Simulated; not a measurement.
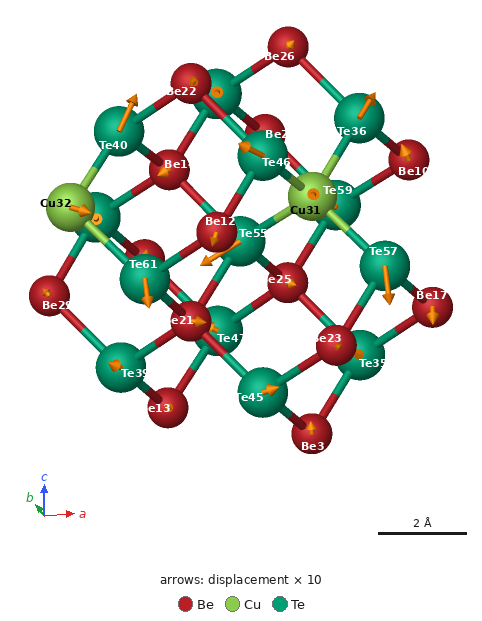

A relaxation of a defect cell of composition Be$_{30}$Cu$_{2}$Te$_{32}$. The starting structure is drawn; orange arrows show the displacements, 10 times their true length.

A ball-and-stick model of the atoms within 5.0 Å of the atom that moves most (axes of the cell of the calculation), seen slightly off an axis.

The calculation used DFT, PBEsol, PAW, plane waves. Set-up: plane-wave cutoff 420 eV; k-point mesh 1 × 1 × 1; mesh shifted by (0.25, 0.25, 0.25); no spin polarisation; atoms relaxed in a fixed cell; force threshold 0.03 eV/Å; at most 80 steps.

> Atoms of which element are displaced furthest, and by how much?

Tellurium: up to 0.11 Å, against 0.07 Å for beryllium.

> What did the optimiser do to the structure, and how much energy did it gain?

After 3 geometry steps the energy has fallen by 0.621 eV per cell of the calculation. The largest force component goes from 1 to 0.017 eV/Å. The atom that moves furthest is a Te atom (0.11 Å along [−2 0 −1]). By element the largest moves are Te 0.11 Å, Be 0.07 Å, Cu 0.06 Å. The cell stays as it was. Among the contacts that change: Cu–Te 2.408 → 2.519 Å, Cu–Te 2.399 → 2.496 Å, Be–Te 2.491 → 2.399 Å, Be–Te 2.467 → 2.394 Å. Among the angles between lasting bonds that change: Be–Te–Cu 110.0° → 105.3°, Te–Be–Te 110.7° → 106.9°, Be–Te–Be 110.1° → 113.7°. Cost: 7.4 s on 1 × NVIDIA GB300 Max-Q with 8 threads of Arm Neoverse-V2, peak memory 2.1 GiB.
